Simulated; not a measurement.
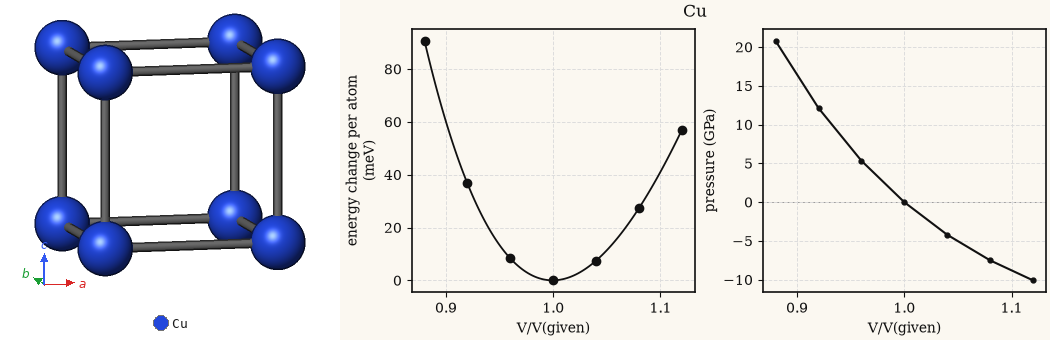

Calculation: plane-wave DFT, scalar-relativistic PAW made under PBE with cores redone for the functional, no dispersion; the given relaxed cell is scaled uniformly, energy at zero smearing counts from the unscaled cell, pressure at the given Fermi-Dirac smearing is positive in compression. Level: r2SCAN, no spin polarisation.

```csv
setting,value
wave cutoff,500 eV
smearing width,0.1 eV
k mesh,15×15×15
```

Cell as given: a = 2.369 Å, b = 2.369 Å, c = 2.369 Å, α = 90.00°, β = 90.00°, γ = 90.00°; 1 atom.

Caption: Energy change per atom and pressure against V/V(given) for Cu, space group Pm-3m (No. 221). The conventional cell is drawn beside the plot.

V(given) is 13.30 Å³/atom.

A third-order Birch–Murnaghan fit gives V0 = 13.29 Å³/atom, B0 = 119 GPa and B′ = 5.0. The energy change per atom is 90.59 meV at V/V(given) 0.88 and 56.97 meV at 1.12; the lowest computed point is at V/V(given) 1.00 (0.00 meV), and no other minimum shows. The pressure falls from 20.77 GPa at V/V(given) 0.88 to −10.09 GPa at 1.12, and changes sign near 1.00.

Input of one of the runs behind the figure:
```
crystal:
  lattice:
    - [2.3370671509, 0.0, 0.0]
    - [0.0, 2.3370671509, 0.0]
    - [0.0, 0.0, 2.3370671509]
  atoms:
    - { symbol: Cu, position: [0.0, 0.0, 0.0] }
hamiltonian:
  xc: r2scan
  pseudopotentials:
    kind: paw
    paw:
      Cu: "pseudopotentials/Cu.paw"
basis:
  ecutwfc: 500
  fft_grid_basis: typed
kpoints:
  mp_grid: { grid: [15, 15, 15], shift: [0, 0, 0] }
magnetization:
  spin_polarized: false
scf:
  occupations: { method: fermi_dirac, width: 0.1 }
  lower_state_search: "off"
output:
  stress: true
```

Command:
```bash
dft run input.yaml --threads 1 --pin off --max-ram 3584MiB --backend cpu --events-out ev --progress --plain --runs-dir out
```

Time and hardware: 7 timed runs behind this (r2SCAN equation of state) needed 3.6 to 6.7 s of wall time each (median 5.1 s), on one thread of Intel Xeon Platinum 8259CL (Skylake/Cascade Lake). The hosts were shared with other jobs. The program was a development build.
